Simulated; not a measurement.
Structure data:

```xyz
8
Lattice="5.0942 0.0000 0.0000 0.0000 12.3491 0.0000 0.0000 0.0000 4.6801" Properties=species:S:1:pos:R:3 pbc="T T T"
Sr    0.0000    1.6486    3.5101
Sr    2.5471    4.5260    1.1700
Pb    0.0000    5.1430    3.5101
Pb    2.5471    1.0315    1.1700
Sr    2.5471    7.8231    3.5101
Sr    0.0000   10.7005    1.1700
Pb    2.5471   11.3175    3.5101
Pb    0.0000    7.2061    1.1700
```

Q: Before looking at a picture, describe the arrangement of atoms.

A: Its composition is SrPb. It takes space group Cmcm (No. 63) on a base-centred orthorhombic lattice. Cell content 4 Sr, 4 Pb; Z = 4. Each Sr has seven Pb at 3.49 to 3.70 Å. The neighbours of Pb are seven Sr and two Pb (3.49 to 3.70 Å to Sr, 3.12 Å to Pb). The bonds build a three-dimensional framework.

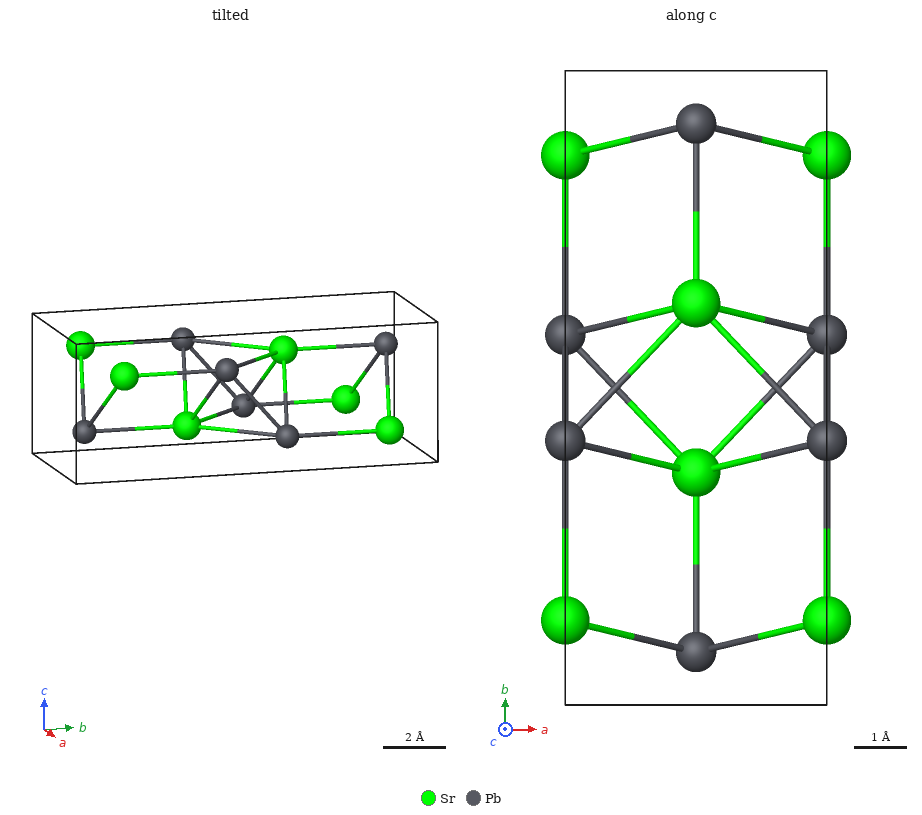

Shown here is a ball-and-stick view of the crystal, taken slightly off an axis and along the c axis. The parallelepiped is the conventional unit cell.

The cell started as a structure type known for this compound. It was relaxed at fixed volume with the program, DFT PBEsol, scalar-relativistic, plane waves, PAW.

Timing: the PBEsol fixed-volume relaxation behind this (4 atoms in its input) took 19 s of wall time on 4 threads (processor not recorded). The command was `dft run input.yaml --threads 4 --pin off --max-ram 4096MiB --backend cpu --events-out ev --progress --plain --runs-dir out`. The program was a development build.
